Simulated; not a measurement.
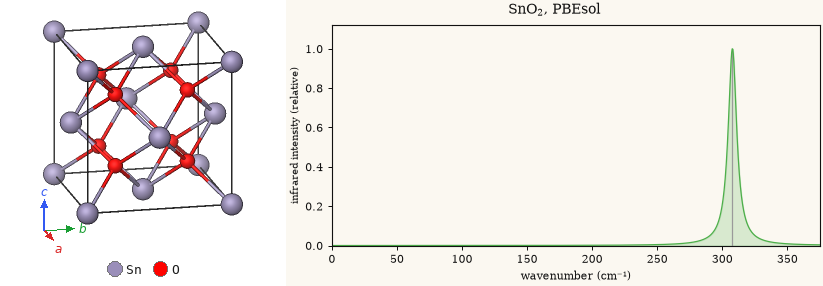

The plot gives the computed infrared spectrum of the zone-centre phonons for SnO₂, space group Fm-3m (No. 225) (cell built by us, not taken from a database). Lines are broadened by Lorentzians of 8 cm⁻¹ full width; the spectrum is scaled to its strongest line. These are zero-field (TO) frequencies; inactive modes don't show. The conventional cell is drawn beside the plot.

The given structure:
```
Sn O
1.0
     0.00000    2.54217    2.54217
     2.54217    0.00000    2.54217
     2.54217    2.54217    0.00000
Sn O
1 2
Direct
  0.00000 0.00000 0.00000
  0.25000 0.25000 0.25000
  0.75000 0.75000 0.75000
```

Computed with an electronic-structure code: perturbation theory at the zone centre of a relaxed insulator, optical modes (intensities summed over a level), dielectric tensors and Born charges, a negative frequency is imaginary, spin-unpolarised plane waves. Level: PBEsol.

```tsv
setting	value
periodic directions	3
potentials	PAW
wave cutoff	420 eV
k mesh	8×8×8
```

**Which are the strongest infrared lines?**

The strongest infrared line is at 307.8 cm⁻¹, the only infrared-active level.

Caveats: response not fully shown to be converged on the k mesh.

The PBEsol phonon run behind this needed 35 s on 2 threads of Arm Neoverse V1, with a peak memory of 0.67 GiB. The command was `dft run input.yaml --threads 2 --pin off --max-ram 2211MiB --backend cpu --events-out ev --progress --plain --runs-dir out`. The host was shared, and the program was a development build.
